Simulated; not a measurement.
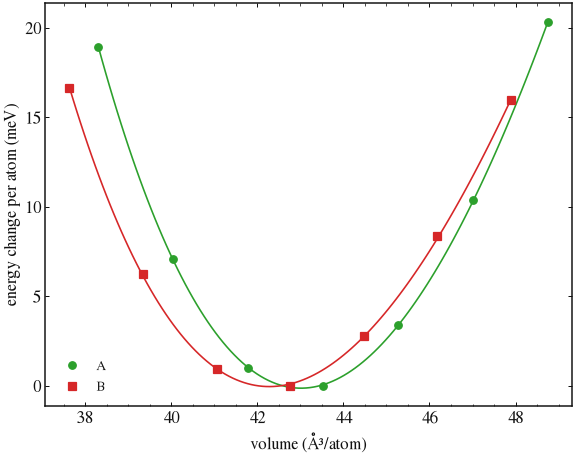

The figure compares two calculations of the energy against volume, each curve from its own zero. The first is for Yb, space group Pm-3m (No. 221).

The cell holds 1 atom.

Method: plane-wave DFT, scalar-relativistic PAW made under PBE with cores redone for the functional, no dispersion; the given relaxed cell is scaled uniformly, energy at zero smearing counts from the unscaled cell, pressure at the given Fermi-Dirac smearing is positive in compression. Level: BLYP, no spin polarisation.

- wave cutoff: 420 eV
- smearing width: 0.1 eV
- k mesh: 10×10×10

In the second, the level changes from BLYP to RPBE, each curve being scaled from that level's own relaxed cell.

### Which of A and B is the second calculation, and what did the change do?

A. The equilibrium volume rises from 42.28 to 43.01 Å³/atom (+1.7 %) and the bulk modulus rises from 8.6 to 10.2 GPa (+19 %).

V0 and the bulk modulus come from third-order Birch–Murnaghan fits.

Wall times: BLYP equation of state (7 runs), 0.69 to 0.97 s each; RPBE equation of state (7 runs), 0.74 to 1.1 s each. They ran on 2 threads (processor not recorded). The times give a sense of scale, and aren't a controlled comparison. The program was a development build.
